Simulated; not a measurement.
System: LiTaF6.

The calculation's input:

```
crystal:
  lattice:
    - [3.3194598677, 0.0, 0.0]
    - [0.0, 3.3194598677, 0.0]
    - [0.0, 0.0, 8.3189958434]
  atoms:
    - { symbol: Li, position: [0.0, 0.0, 0.0] }
    - { symbol: Ta, position: [0.0, 0.0, 0.5] }
    - { symbol: F, position: [0.5, 0.5, 0.0] }
    - { symbol: F, position: [0.5, 0.5, 0.5] }
    - { symbol: F, position: [0.5, 0.0, 0.3383874262] }
    - { symbol: F, position: [0.5, 0.0, 0.6616125738] }
    - { symbol: F, position: [0.0, 0.5, 0.3383874262] }
    - { symbol: F, position: [0.0, 0.5, 0.6616125738] }
kpoints:
  mp_grid: { grid: [8, 8, 4] }
  band_path:
    path:
      - [0.0, 0.0, 0.0]
      - [0.0, 0.5, 0.0]
      - [0.5, 0.5, 0.0]
      - [0.0, 0.0, 0.5]
      - [0.0, 0.5, 0.5]
      - [0.5, 0.5, 0.5]
    npoints: 1
hamiltonian:
  xc: r2scan
  dispersion: rvv10
scf:
  occupations: { method: fermi_dirac, width: 0.03 }
  n_extra_bands: 6
output:
  forces: true
  stress: true
  eigenvalues: true
  write_density: true
  write_potential: true
  elf: true
  volumetric_format: npy
```

Launched as:

```sh
dft run input.yaml --threads 4 --pin off --max-ram 4608MiB --backend cpu --events-out ev --progress --plain --runs-dir out
```

Below, planes, directions and counts refer to the conventional cell (a = 3.32 Å, b = 3.32 Å, c = 8.32 Å, α = 90.00°, β = 90.00°, γ = 90.00°).

Space group P4/mmm; a cell that goes back to a database of computed crystals (as listed there, or changed since), not necessarily the ambient phase; started from the AlSiNi6-123 prototype, which need not be the ambient phase.

These are results of an electronic-structure code, DFT, r2SCAN+rVV10, plane waves, PAW, not measurements.

Question: What can the converged valence pseudo-density and electron localisation function tell about the bonding?

Answer: Ta–F (2.14 Å): ρ at the midpoint is about 0.57 e/Å³; the ELF peaks at about 0.80 in the valence shell of F, 0.6 Å from its nucleus, and drops to about 0.15 between the two atoms (no shared electron pair shows on this line).

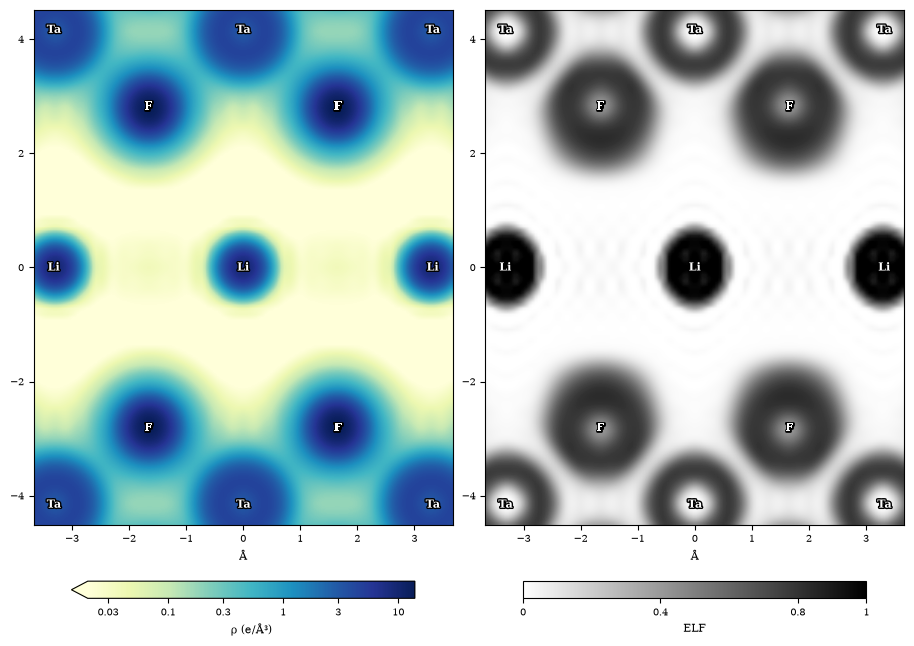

Computed valence pseudo-density and electron localisation function on the (010) plane of the conventional cell, in this order. 

The density is the valence pseudo-density of a PAW calculation; it isn't the true density close to the nuclei.

The r2SCAN+rVV10 single point behind this (8 atoms in its input) needed 13 s on 4 threads of AMD EPYC 7R43 (Zen 3), with a peak memory of 0.83 GiB. The host was shared, and the program was a development build.
